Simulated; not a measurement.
System: ZnO.

Method: relaxed lattice of one prototype by several density functionals, zero stress, symmetry kept, spin-unpolarised plane waves.

```tsv
setting	value
prototype	NiAs
atoms in cell	4
periodic directions	3
```

Describe the result: the volume per atom by functional. The cases: PBEsol; r2SCAN; LDA; HSE06; PBE.

The least value, 9.471 Å³, is that of LDA, and the largest, 10.288 Å³, that of PBE.

| functional | volume per atom (Å³) | lattice constant a (Å) | lattice constant c (Å) |
| --- | --- | --- | --- |
| PBEsol | 9.827 | 2.978 | 5.119 |
| r2SCAN | 9.834 | 2.977 | 5.126 |
| LDA | 9.471 | 2.943 | 5.052 |
| HSE06 | 9.879 | 2.980 | 5.140 |
| PBE | 10.288 | 3.025 | 5.192 |

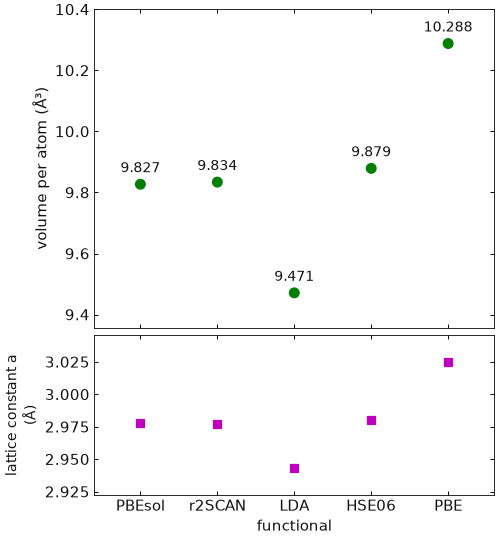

Run times: 5 timed runs behind this (inputs of 4 atoms) needed 11 to 74 s of wall time each (median 18 s), on 2 threads of Arm Neoverse V1. The hosts were shared with other jobs. The program was a development build.
